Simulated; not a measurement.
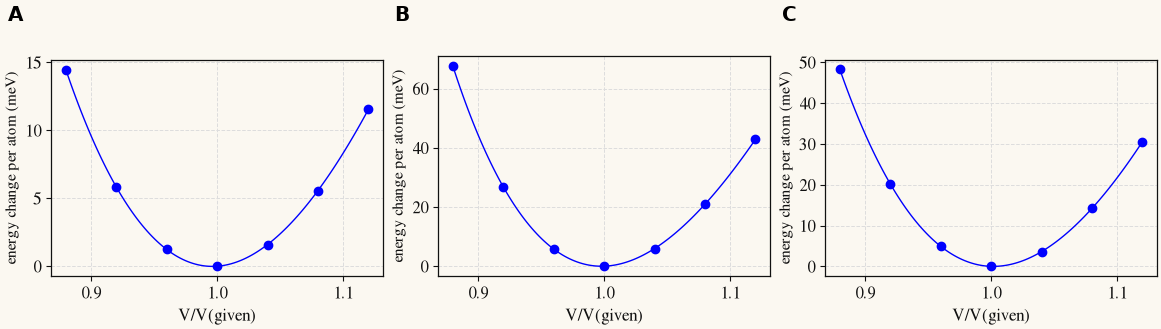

Each panel shows the energy change per atom against V/V(given) for one of these solids: Li, Fm-3m (No. 225), 19.0 Å³/atom; Mg, Fm-3m (No. 225), 21.8 Å³/atom; Tl, P6_3/mmc (No. 194), 27.1 Å³/atom.

How it was computed, with an electronic-structure code: plane-wave DFT, scalar-relativistic PAW made under PBE with cores redone for the functional, no dispersion; the given relaxed cell is scaled uniformly, energy at zero smearing counts from the unscaled cell, pressure at the given Fermi-Dirac smearing is positive in compression. Level: LDA, no spin polarisation.

> Match the panels to the solids.

A is Li (energy change per atom from 0.00 meV to 14.46 meV, V0 18.92 Å³/atom, B0 15.1 GPa); B is Tl (energy change per atom from 0.00 meV to 67.59 meV, V0 27.07 Å³/atom, B0 43.6 GPa); C is Mg (energy change per atom from 0.00 meV to 48.25 meV, V0 21.81 Å³/atom, B0 38.7 GPa).

Cost: 21 timed runs behind this needed 0.26 to 6.3 s of wall time each (median 0.78 s), on 2 threads of Arm Neoverse V1 (where recorded). Some hosts were shared, and the program was a development build.
